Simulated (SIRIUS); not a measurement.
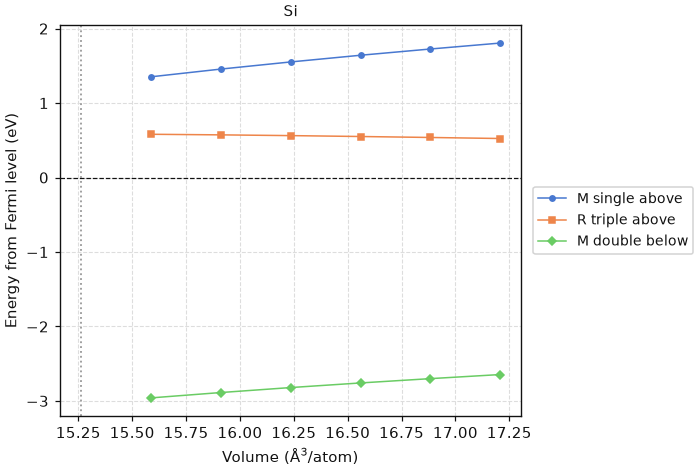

Levels at named k points against volume, from the Fermi level of each run. Each is named by its point, its degeneracy (spin aside) and its side of the Fermi level at the middle volume, where it is the nearest level on that side. One run is left out (dotted line).

System: simple cubic Si, space group Pm-3m, 1 atom in the cell. The cell is scaled at fixed shape and fractional positions; at the middle volume, cubic a = 2.532 Å. Computed with SIRIUS 7.12.0: LDA, all-electron FP-LAPW, no spin polarisation, no spin-orbit coupling, 10×10×10 k mesh, Fermi-Dirac smearing of 0.05 eV.

| volume | M single above (eV) | R triple above (eV) | M double below (eV) |
| --- | --- | --- | --- |
| 15.59 Å³/atom | 1.35 | 0.58 | −2.96 |
| 15.91 Å³/atom | 1.46 | 0.57 | −2.89 |
| 16.23 Å³/atom | 1.55 | 0.56 | −2.82 |
| 16.56 Å³/atom | 1.64 | 0.55 | −2.76 |
| 16.88 Å³/atom | 1.73 | 0.54 | −2.70 |
| 17.21 Å³/atom | 1.81 | 0.52 | −2.65 |

**Estimate the levels at 15.26 Å³/atom.**

Fits against the logarithm of the volume give +1.26 eV for M single above, +0.60 eV for R triple above and −3.02 eV for M double below. The run gives +1.24, +0.59 and −3.04 eV; the largest miss is 0.02 eV.

**Does any of these levels cross the Fermi level?**

No: each stays on its side over the whole range; the nearest approach is 0.52 eV.

The k mesh is thin for a metal, so its Fermi level is uncertain. The cell was built by a generator and needn't be a form met in nature. The Fermi level is that of this mesh and smearing.

Timing: 7 timed runs behind this (LDA equation of state) took 11 s of wall time each, on one thread of Arm Neoverse V1. The hosts were shared with other jobs, which can slow a run.
